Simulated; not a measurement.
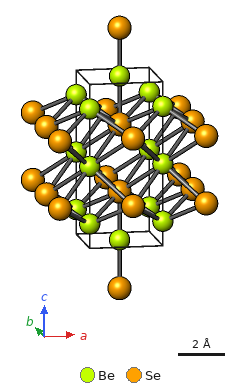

This is the input geometry for a relaxation of a crystal of Be2Se (a generated structure, set up in P4/mmm) (coarse preliminary run). A ball-and-stick model of the cell of the calculation, seen slightly off an axis.

All numbers below come from DFT PBE, scalar-relativistic, plane waves, PAW.

Input file:
```yaml
crystal:
  lattice:
    - [3.2759959903, 0.0, 0.0]
    - [0.0, 3.2759959903, 0.0]
    - [0.0, 0.0, 7.3623612408]
  atoms:
    - { symbol: Be, position: [0.0, 0.0, 0.8503971874] }
    - { symbol: Be, position: [0.0, 0.0, 0.1496028126] }
    - { symbol: Be, position: [0.0, 0.0, 0.5] }
    - { symbol: Be, position: [0.5, 0.5, 0.0] }
    - { symbol: Se, position: [0.5, 0.5, 0.29441787] }
    - { symbol: Se, position: [0.5, 0.5, 0.70558213] }
basis:
  ecutwfc: 420
kpoints:
  mp_grid: { grid: [6, 6, 4] }
hamiltonian:
  xc: pbe
scf:
  occupations: { method: gaussian, width: 0.1 }
  lower_state_search: "off"
output:
  forces: true
  stress: true
  eigenvalues: true
relax:
  adjacent_minimum: "off"
  f_tol: 0.04
  max_steps: 70
  cell: { stress_tol: 0.4 }
```

Launched with:
```bash
dft run input.yaml --threads 1 --pin off --max-ram 2560MiB --backend cpu --events-out ev --progress --plain --runs-dir out
```

> What does the optimiser find from here?

The energy falls by 2.1 meV per atom in 4 accepted moves (6 points after the start). The largest force component goes from 0.078 to 0.024 eV/Å. The pressure goes from 0.00 to −0.13 GPa. The line search rejected the trial step at point 2 of the run, counted from 0. The SCF was repeated once at an unchanged geometry on a basis and grid sized afresh for the cell, which shifted the energy by less than 0.05 meV per atom at most. The largest moves relative to the cell, 0.033 Å, are those of Be1 and Be2. Be2 goes along +c. Largest moves by element: Be 0.033 Å, Se 0.002 Å. The drawn cell changes as follows: a = b 3.276 → 3.326 Å (+1.5 %), c 7.362 → 7.231 Å (−1.8 %); the volume changes by +1.3 %. Among the contacts that change: Be4–Se5 2.168 → 2.127 Å, Be3–Se5 2.767 → 2.784 Å, Be1–Se6 2.550 → 2.561 Å. Among the angles between lasting bonds that change: Se5–Be2–Se5 130.6° → 133.4°, Be2–Se5–Be2 130.6° → 133.4°. The space group stays P4/mmm (No. 123). Cost: 17 s on 1 thread of AMD EPYC 7R43 64-Core Processor (Zen 3), on a shared host, peak memory 0.42 GiB.

History of the run:

| step | E − E(0), meV/atom | largest force component, eV/Å | pressure, GPa | volume, Å³/atom | note |
| --- | --- | --- | --- | --- | --- |
| 0 | 0.00 | 0.0784 | 0.00 | 13.169 |  |
| 1 | -0.83 | 0.1291 | -0.05 | 13.218 |  |
| 2 | 27.37 | 1.1819 | 2.25 | 13.592 | rejected |
| 3 | -1.69 | 0.0388 | -0.34 | 13.326 |  |
| 4 | -1.98 | 0.0764 | 0.29 | 13.273 |  |
| 5 | -2.05 | 0.0236 | -0.13 | 13.334 |  |
| 6 | -2.07 | 0.0236 | -0.13 | 13.334 | same geometry, new basis |

Final geometry:

```
Be Se
1.0
     3.32635    0.00000    0.00000
     0.00000    3.32635    0.00000
     0.00000    0.00000    7.23085
Be Se
4 2
Direct
  0.00000 0.00000 0.84586
  0.00000 0.00000 0.15414
  0.00000 0.00000 0.50000
  0.50000 0.50000 0.00000
  0.50000 0.50000 0.29412
  0.50000 0.50000 0.70588
```

After the run, drawn alike:

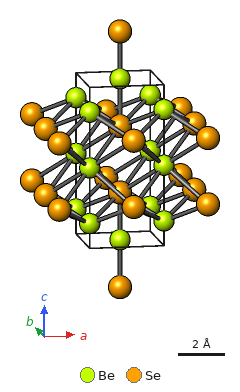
